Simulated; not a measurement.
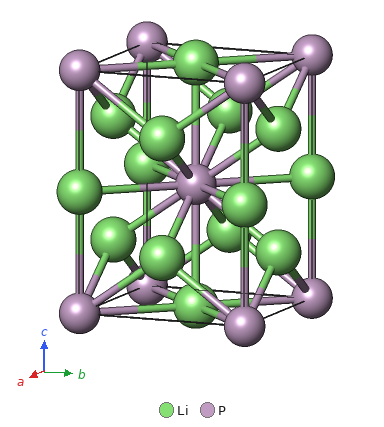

A ball-and-stick rendering, viewed slightly off an axis. One conventional unit cell is framed, with atoms on its boundary repeated.

Li3P, space group Immm (No. 71), a = 4.073 Å, b = 4.315 Å, c = 5.931 Å, α = 90.00°, β = 90.00°, γ = 90.00°. The structure was taken from a structure type filled with these elements by a generator (whether the compound takes this form wasn't checked). The cell was then strained or its atoms displaced on purpose. It went into a calculation with the program.

This one geometry was computed with an electronic-structure code (DFT, plane waves, PAW) at three levels of theory: HSE06, r2SCAN and PBE. It was relaxed with r2SCAN and then strained.

How does the band gap change with the level of theory?

Answer. PBE: a gap of 1.35 eV, indirect; r2SCAN: a gap of 1.77 eV, indirect; HSE06: a gap of 2.00 eV, indirect.

Collect the results in a table.

Answer.
| level | cutoff (eV) | k-mesh of the run's cell | gap (eV) | pressure (GPa) |
| --- | --- | --- | --- | --- |
| HSE06 | 420 | 6×6×6 | 2.00 | -0.4 |
| r2SCAN | 500 | 8×8×8 | 1.77 | 0.2 |
| PBE | 420 | 8×8×8 | 1.35 | 0.4 |

Gaps are taken on the k-mesh, the band path or extra points of each run.

Wall times with 4 atoms in the input: PBE single point, 1.3 s; r2SCAN single point, 3.4 s; HSE06 single point, 40 s. They ran on 4 threads (processor not recorded). The times give a sense of scale, and aren't a controlled comparison. The program was a development build.
